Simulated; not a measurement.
Given this structure, coordinates from a relaxation with the program, DFT, RPBE, plane waves (420 eV) with PAW, scalar-relativistic; the starting structure was generated, so it need not be a known form of this composition, written in its standard cell:

```
Te
1.0
     4.13549    0.00000    0.00000
    -2.06774    3.58144    0.00000
     0.00000    0.00000    4.40655
Te
2
Cartesian
  0.0000 2.3876 1.1016
  2.0677 1.1938 3.3049
```

> Predict the [212] zone-axis pattern (200 kV, kinematic, B = 0.3 Å²).

The spots form a rectangular net whose two shortest vectors correspond to d = 2.78 Å and 2.07 Å, 90.0° apart. They are -1 0 1 and -1 2 0. The pattern has symmetry 2mm. A glide plane extinguishes reflections such as 2 2 -3, 4 -2 -3; reflections such as 3 0 -3, 5 -4 -3 are allowed by the space group but vanish because the atoms sit on special positions.

Strongest reflections with d > 0.80 Å, one of each family (|F|² from tabulated Gaussian fits of the electron scattering factors, times a small damping for the curvature of the Ewald sphere):

| hkl | d (Å) | I (strongest = 100) |
| --- | --- | --- |
| 1 0 -1 | 2.779 | 100 |
| 1 -2 0 | 2.068 | 80 |
| 2 -2 -1 | 1.659 | 38 |
| 2 -4 0 | 1.034 | 15 |
| 3 -4 -1 | 0.969 | 10 |
| 2 0 -2 | 1.390 | 8 |

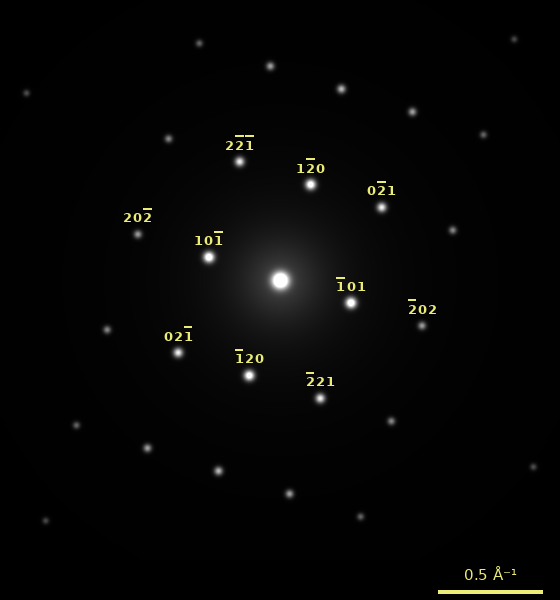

Calculated pattern, seen from the source side with [212] pointing towards the source.

Timing: the RPBE relaxation behind this (2 atoms in its input) took 25 s on 2 threads of Arm Neoverse V1. Command: `dft run input.yaml --threads 2 --pin off --max-ram 5120MiB --backend cpu --events-out ev --progress --plain --runs-dir out`. The host was shared with other jobs. The program was a development build.
